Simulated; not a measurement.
```yaml
crystal:
  lattice:
    - [6.12500, 0.00000, 0.00000]
    - [0.00000, 6.12500, 0.00000]
    - [0.00000, 0.00000, 6.12500]
  atoms:
    - { symbol: La, position: [0.50000, 0.00000, 0.00000] }
    - { symbol: La, position: [0.00000, 0.50000, 0.00000] }
    - { symbol: La, position: [0.00000, 0.00000, 0.50000] }
    - { symbol: La, position: [0.50000, 0.50000, 0.50000] }
    - { symbol: As, position: [0.00000, 0.00000, 0.00000] }
    - { symbol: As, position: [0.50000, 0.50000, 0.00000] }
    - { symbol: As, position: [0.50000, 0.00000, 0.50000] }
    - { symbol: As, position: [0.00000, 0.50000, 0.50000] }
```

Space group Fm-3m; started from the rocksalt prototype; computed pressure about 2 GPa in this cell.

These are results of DFT PBE, spin-orbit coupling, plane waves, PAW, not measurements.

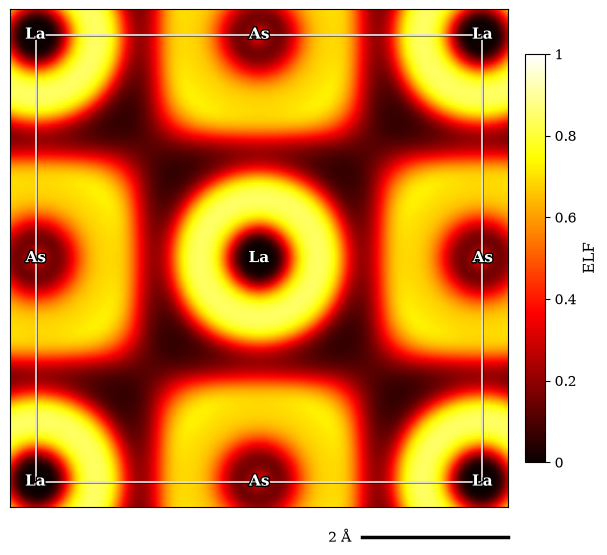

LaAs. Electron localisation function on the (100) plane of the conventional cell.

In a PAW calculation such maps are meaningful between the atoms, not at the nuclei.

**Describe what can be read from this map.**

- Atoms in the plane: La and As.
- La–As (3.06 Å): the ELF is about 0.25 at the midpoint.
- The features right at La lie inside the PAW spheres, where the map follows smoothed inner orbitals and isn't to be read closely.

**Does the calculation make it a metal, or give it a gap?**

It has no gap at the Fermi level at this level of theory.

Run time: the PBE single point with spin-orbit coupling behind this (2 atoms in its input) took 13 s of wall time on 4 threads of Intel Xeon Platinum 8488C (Sapphire Rapids), with a peak memory of 0.7 GiB. Launch command: `dft run input.yaml --threads 4 --pin off --max-ram 9216MiB --backend cpu --events-out ev --progress --plain --runs-dir out`. The host was shared, and the program was a development build.
